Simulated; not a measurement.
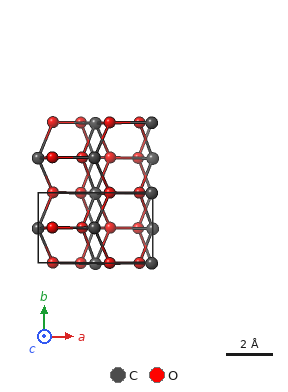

Solid CO2 (built on the CaF2-225 type type), before the relaxation. The picture is a ball-and-stick view of the larger cell on standard axes (2 times the calculation's cell), repeated 1 × 2 × 1 with one cell outlined, seen along the c axis.

Case: shaken.

These are results of DFT, PBEsol, plane waves, PAW, not measurements.

The input:
```yaml
crystal:
  lattice:
    - [-0.0010803072, 2.2115597424, 2.1962444533]
    - [4.3764763694, 0.0320544201, 4.3582738721]
    - [2.2062203888, 2.2124344292, -0.001954994]
  atoms:
    - { symbol: C, position: [-0.0082351862, -0.0005206597, -0.0077092764] }
    - { symbol: O, position: [0.7632640874, 0.3702338951, 0.7553398254] }
    - { symbol: O, position: [0.2488413562, 0.1236110295, 0.2508499556] }
    - { symbol: C, position: [-0.0088989669, 0.4995095409, 0.010280626] }
    - { symbol: O, position: [0.7579568392, 0.869380607, 0.7524926904] }
    - { symbol: O, position: [0.2646095883, 0.6235452859, 0.257814253] }
kpoints:
  mp_grid: { grid: [6, 6, 6] }
hamiltonian:
  xc: pbesol
scf:
  occupations: { method: fermi_dirac, width: 0.05 }
relax:
  f_tol: 0.01
  cell: {}
  max_steps: 120
output:
  write_density: true
  write_potential: true
  elf: true
  volumetric_format: npy
```

Command:
```bash
dft run input.yaml --threads 2 --pin off --max-ram 2211MiB --backend cpu --events-out ev --progress --plain --runs-dir out
```

**What does the optimiser find from here?**

Over 62 accepted moves (77 points after the start) the energy falls by 3294 meV per atom. Largest force component: 0.71 eV/Å at the start, 0.0046 eV/Å at the end. Pressure: 4.98 GPa at the start and 0.00 GPa at the end. The line search rejected the trial steps at points 28, 35, 39, 43 of the run, counted from 0. At 11 points the geometry stayed and the basis and grid were re-selected for the new cell (energy shift of 259 meV per atom at most each time). The largest move relative to the cell is that of O3, 1.53 Å roughly along [0 −3 1]. By element the largest moves are O 1.53 Å, C 0.98 Å. The drawn cell changes as follows: a 5.408 → 9.526 Å (+76.1 %), b 3.115 → 4.563 Å (+46.5 %), c 5.356 → 4.403 Å (−17.8 %), α 90.1° → 89.1°, β 110.0° → 115.2°, γ 90.2° → 82.5°; the volume changes by +101.9 %. Some distances before and after: C1–O3 1.890 → 4.871 Å, O2–C4 1.964 → 4.894 Å, C4–O6 1.956 → 4.513 Å, C1–O5 1.865 → 4.231 Å. The space group stays P1 (No. 1).

Step by step:

| step | E − E(0), meV/atom | largest force component, eV/Å | pressure, GPa | volume, Å³/atom | note |
| --- | --- | --- | --- | --- | --- |
| 0 | 0.00 | 0.7076 | 4.98 | 7.067 |  |
| 1 | -14.30 | 0.9999 | 1.57 | 7.167 |  |
| 2 | -39.80 | 1.3945 | -0.31 | 7.215 |  |
| 3 | -259.69 | 2.7295 | -7.04 | 7.366 |  |
| 4 | -775.99 | 3.7791 | -5.28 | 7.318 |  |
| 5 | -1046.97 | 3.1239 | -12.76 | 7.454 |  |
| 6 | -1321.78 | 2.6697 | -7.00 | 7.268 |  |
| 7 | -1639.05 | 5.1221 | 3.45 | 7.033 |  |
| 8 | -1962.44 | 5.4802 | 20.46 | 6.779 |  |
| 9 | -2210.44 | 4.7787 | 34.36 | 6.613 |  |
| 10 | -2394.57 | 1.6735 | 12.57 | 6.923 |  |
| 14 | -2538.62 | 0.7495 | 4.70 | 7.586 |  |
| 17 | -2641.13 | 0.3665 | 0.33 | 7.999 |  |
| 21 | -2643.93 | 0.0071 | 0.00 | 8.012 |  |
| 24 | -3084.22 | 0.2546 | 9.29 | 9.075 |  |
| 28 | -3118.93 | 0.3541 | 0.30 | 9.889 | rejected |
| 31 | -3186.77 | 0.0989 | 7.56 | 9.897 | same geometry, new basis |
| 35 | -3213.43 | 2.0644 | -6.78 | 11.864 | rejected |
| 38 | -3234.14 | 0.1631 | 0.02 | 11.728 |  |
| 42 | -3242.85 | 0.1457 | -0.33 | 11.787 |  |
| 45 | -3245.48 | 0.0870 | -0.01 | 11.861 |  |
| 49 | -3282.18 | 0.0985 | 1.26 | 12.179 |  |
| 52 | -3279.78 | 0.0962 | 0.24 | 12.955 |  |
| 56 | -3290.27 | 0.0299 | 0.21 | 13.296 |  |
| 59 | -3292.91 | 0.0086 | 0.09 | 13.545 | same geometry, new basis |
| 63 | -3293.71 | 0.0020 | 0.03 | 13.828 | same geometry, new basis |
| 66 | -3294.08 | 0.0051 | 0.03 | 13.985 | same geometry, new basis |
| 70 | -3294.06 | 0.0080 | 0.02 | 14.150 |  |
| 73 | -3294.17 | 0.0088 | 0.01 | 14.221 |  |
| 77 | -3294.48 | 0.0046 | 0.00 | 14.268 | same geometry, new basis |

Final geometry:

```xyz
6
Lattice="0.5188 3.6652 4.1249 5.2156 3.1378 6.1156 3.5084 3.5055 0.6815" Properties=species:S:1:pos:R:3 pbc="T T T"
C     3.1373    3.2412    1.4539
O     3.8907    3.7207    2.2376
O     3.4789    5.5717    5.3364
C     3.6457    4.7789    6.4388
O     6.9087    8.5792    8.2439
O     7.5697    7.0567    6.6770
```

The end point in the same view:

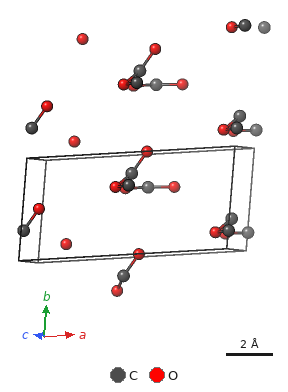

Time and hardware: the PBEsol relaxation behind this (6 atoms in its input) needed 10 min of wall time on 2 threads of Arm Neoverse V2, with a peak memory of 0.53 GiB. The host was shared, so the time is rough. The program was a development build.
